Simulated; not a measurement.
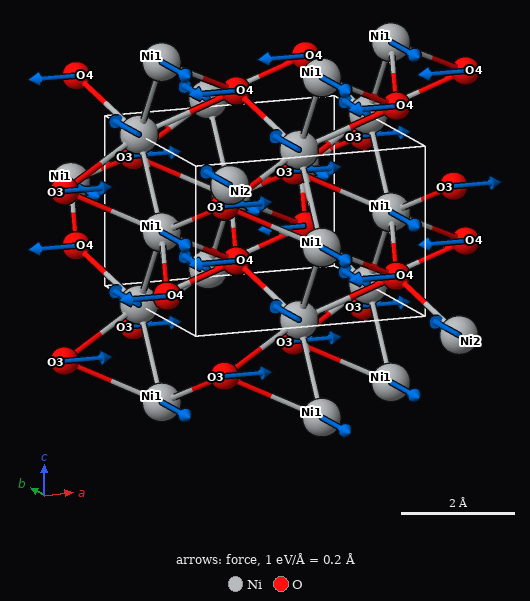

Starting geometry of crystalline NiO (a generated structure, set up in C222_1) (coarse preliminary run) with the computed forces as blue arrows. The picture is a ball-and-stick view of the conventional cell (2 times the calculation's cell), seen slightly off an axis. Lengths and directions refer to the drawn axes.

All numbers below come from DFT PBE, scalar-relativistic, plane waves, PAW.

Input
```yaml
crystal:
  lattice:
    - [2.19447835, -2.19447835, 0.0]
    - [2.19447835, 2.19447835, 0.0]
    - [0.0, 0.0, 3.10346105]
  atoms:
    - { symbol: Ni, position: [0.375, 0.375, 0.5], spin: 2.0 }
    - { symbol: Ni, position: [0.625, 0.625, 0.0], spin: 2.0 }
    - { symbol: O, position: [0.125, 0.875, 0.75] }
    - { symbol: O, position: [0.875, 0.125, 0.25] }
basis:
  ecutwfc: 420
kpoints:
  mp_grid: { grid: [6, 6, 6] }
hamiltonian:
  xc: pbe
scf:
  occupations: { method: gaussian, width: 0.1 }
  lower_state_search: "off"
output:
  forces: true
  stress: true
  eigenvalues: true
  populations: true
magnetization:
  spin_polarized: true
relax:
  adjacent_minimum: "off"
  f_tol: 0.04
  max_steps: 70
  cell: { stress_tol: 0.4 }
```

Command:
```bash
dft run input.yaml --threads 1 --pin off --max-ram 2560MiB --backend cpu --events-out ev --progress --plain --runs-dir out
```

### What follows when this structure is relaxed?

It isn't relaxed: the largest force vector, on Ni atoms, is 6.87 eV/Å. The atoms end up moving mostly along the starting forces (cosine between the two patterns 0.89). Over 16 accepted moves (22 points after the start) the energy falls by 1484 meV per atom. The largest force component goes from 6.9 to 0.0045 eV/Å. Pressure: 105.46 GPa at the start and 0.03 GPa at the end. The line search rejected the trial step at point 12 of the run, counted from 0. The SCF was repeated 5 times at an unchanged geometry on a basis and grid sized afresh for the cell, which shifted the energy by 63.3 meV per atom at most. The largest moves relative to the cell, 0.43 Å, are those of O3 and O4. O4 goes along −a. Largest moves by element: O 0.43 Å, Ni 0.23 Å. The volume changes by +39.2 %, with a 4.389 → 4.803 Å (+9.4 %), b 4.389 → 4.072 Å (−7.2 %), c 3.103 → 4.256 Å (+37.1 %). Among the contacts that change: Ni1–Ni2 1.900 → 2.592 Å, Ni1–O3 1.900 → 1.966 Å, Ni1–O3 (another image) 1.900 → 1.890 Å. Near contacts open: Ni1–Ni2 (1.90 → 2.59 Å). Bond angles that change, for instance: O3–Ni1–O4 60.0° → 97.5°, Ni1–O3–Ni2 146.4° → 117.1°, Ni1–O3–Ni2 60.0° → 86.6°. The space group stays C222_1 (No. 20). The program noted that the starting moments weren't kept. The run may lie on a higher electronic state than the lowest, so the end point isn't shown to be the ground-state structure. The run took 7.8 min on 1 thread of Arm Neoverse V2, on a shared host, peak memory 0.41 GiB.
